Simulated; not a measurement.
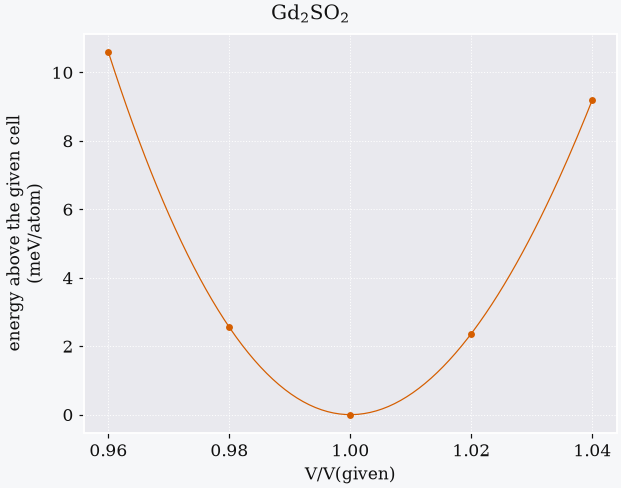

Computed with an electronic-structure code: plane-wave density functional theory, PAW datasets, Gaussian smearing 0.05 eV: equation of state, the given zero-pressure cell scaled in volume with shape and atoms relaxed (as far as symmetry leaves them free). Level: revPBE with D4, collinear spin. Hubbard U_eff: Gd 6 eV. The state reached is antiferromagnetic.

```json
{"setting": "exact exchange fraction", "value": "0"}
{"setting": "fraction rule", "value": "fixed"}
{"setting": "exchange screening", "value": "0 1/Å"}
{"setting": "wave cutoff", "value": "420 eV"}
{"setting": "k mesh", "value": "8×8×4"}
```

Cell as given: a = 3.847 Å, b = 3.847 Å, c = 6.645 Å, α = 90.00°, β = 90.00°, γ = 120.00°; 5 atoms.

Caption: Energy above the given cell against V/V(given) for Gd₂SO₂, space group P-3m1 (No. 164) (cell built by us, not taken from a database).

V(given) is 17.03 Å³/atom.

The energy above the given cell is 10.59 meV/atom at V/V(given) 0.96 and 9.20 meV/atom at 1.04; the lowest computed point is at V/V(given) 1.00 (0.00 meV/atom). The bulk modulus is 116 GPa. The bulk modulus pressure slope is 4.15. The gap on the k mesh is 3.22 eV.

Note: no spin-orbit coupling, which matters for these elements; state of the open shells carried from another run.

Timing: 5 of the runs behind this (inputs of 5 atoms) needed 13 to 27 s of wall time each (median 26 s), on 8 threads of Arm Neoverse V1. Launch command: `dft run input.yaml --threads 8 --pin off --max-ram 12288MiB --backend cpu --events-out ev --progress --plain --runs-dir out`. The hosts were shared with other jobs. The program was a development build.
